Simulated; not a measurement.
System: NiAs-type LiH, space group P6_3/mmc (No. 194), 4 atoms in the cell, relaxed with r2SCAN; a = 2.782 Å, c = 4.873 Å (hexagonal axes). Starting point: PBE, built-in PAW set, no spin polarisation, no spin-orbit coupling, 6×6×4 k mesh, 420 eV cutoff, fixed occupations. Many-body step: G0W0 with empty bands 53, screening cutoff 80 eV and frequency treatment contour deformation.

In PBE the smallest gap over these k points is 4.36 eV, with direct gaps of 4.97 eV at M, 5.22 eV at H and 5.69 eV at L.

What does G0W0 give?

Over the k points that were corrected, the smallest gap goes from 4.36 eV in PBE (M to L) to 6.20 eV in G0W0 (M to L), a change of +1.84 eV (+42 %). Counted from the valence top, the lowest empty level moves by +1.95 eV at M, +1.85 eV at H and +1.84 eV at L; over the 10 points that were corrected the shifts run from +1.82 to +1.95 eV: a spread of 0.13 eV on a mean of 1.87 eV, so one scissor shift describes this level well. The top filled level also moves against the valence top, by −0.20 eV at A. Down to 5.3 eV under the top, the filled levels drop by about 0.04 eV more for each eV of depth, so the valence band is stretched by about 4 %.

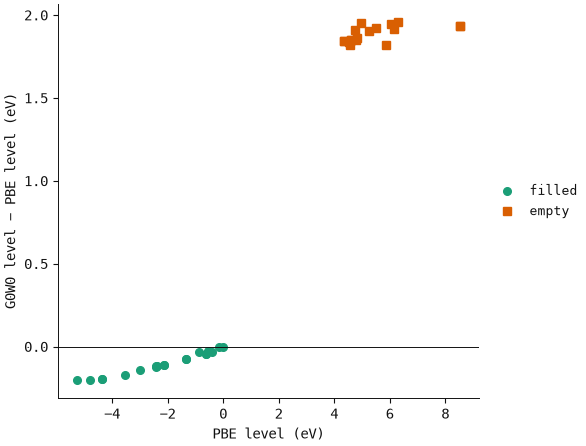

Change of each level from PBE to G0W0 against its PBE energy, both sets counted from their own valence top.

```
k point  PBE direct gap (eV)  G0W0 direct gap (eV)
      M                 4.97                  6.92
      H                 5.22                  7.11
      L                 5.69                  7.61
```

The k mesh is coarse (spacing up to 0.43 Å⁻¹), so the values aren't converged. The usual form of LiH is rocksalt. Bands, cutoffs and mesh are finite, so these values aren't at the basis limit.

The run behind this (4 atoms in its input) took 7.5 s of wall time on 2 threads of Intel Xeon Platinum 8259CL (Skylake/Cascade Lake), with a peak memory of 0.35 GiB. Command: `dft run input.yaml --threads 2 --pin off --max-ram 3686MiB --backend cpu --events-out ev --progress --plain --runs-dir out`. The host was shared, so the time is rough. The program was a development build.
